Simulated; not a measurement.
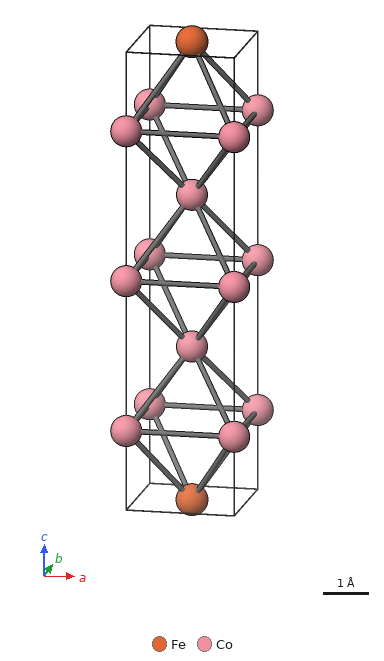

Phonons of solid FeCo₅ (a generated structure), space group P4/mmm (No. 123), at the zone centre. A ball-and-stick model of the cell of the calculation, seen slightly off an axis.

All numbers below come from DFT PBE, scalar-relativistic, plane waves, PAW. (plane-wave cutoff 420 eV; k-point mesh 14 × 14 × 4; occupations gaussian; smearing width 0.2 eV; collinear spin)

The frequencies depend somewhat on the k-mesh and the smearing.

**List the optical modes.**

The calculation's cell holds 6 atoms, so there are 15 optical modes, in 10 levels. The optical modes span 2E_g + 3E_u + 2A₁g + 3A₂u. No level is unstable.

| level | symmetry | frequency (cm⁻¹) | activity |
| --- | --- | --- | --- |
| 1 | E_g | 99 | Raman-active |
| 2 | E_u | 117 | infrared-active |
| 3 | A₁g | 154 | Raman-active |
| 4 | E_u | 162 | infrared-active |
| 5 | A₂u | 164 | infrared-active |
| 6 | E_g | 182 | Raman-active |
| 7 | E_u | 191 | infrared-active |
| 8 | A₂u | 237 | infrared-active |
| 9 | A₁g | 244 | Raman-active |
| 10 | A₂u | 286 | infrared-active |

In this calculation the crystal has no gap, so free carriers would screen its infrared response.

The displacement patterns (one member of each degenerate set), 6 of the levels:

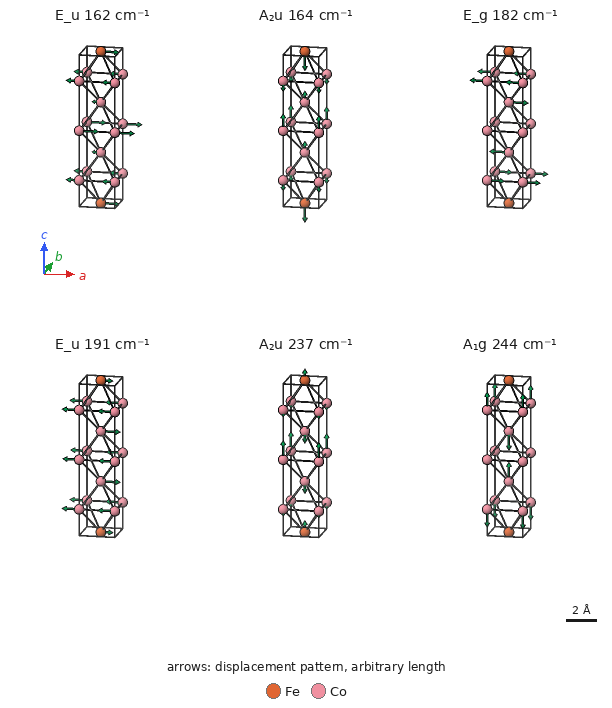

The PBE phonon run behind this took 7.1 min of wall time on 4 threads of Intel Xeon Platinum 8488C (Sapphire Rapids), with a peak memory of 4.4 GiB. Command: `dft run input.yaml --threads 4 --pin off --max-ram 8192MiB --backend cpu --events-out ev --progress --plain --runs-dir out`. The host was shared with other jobs. The program was a development build.
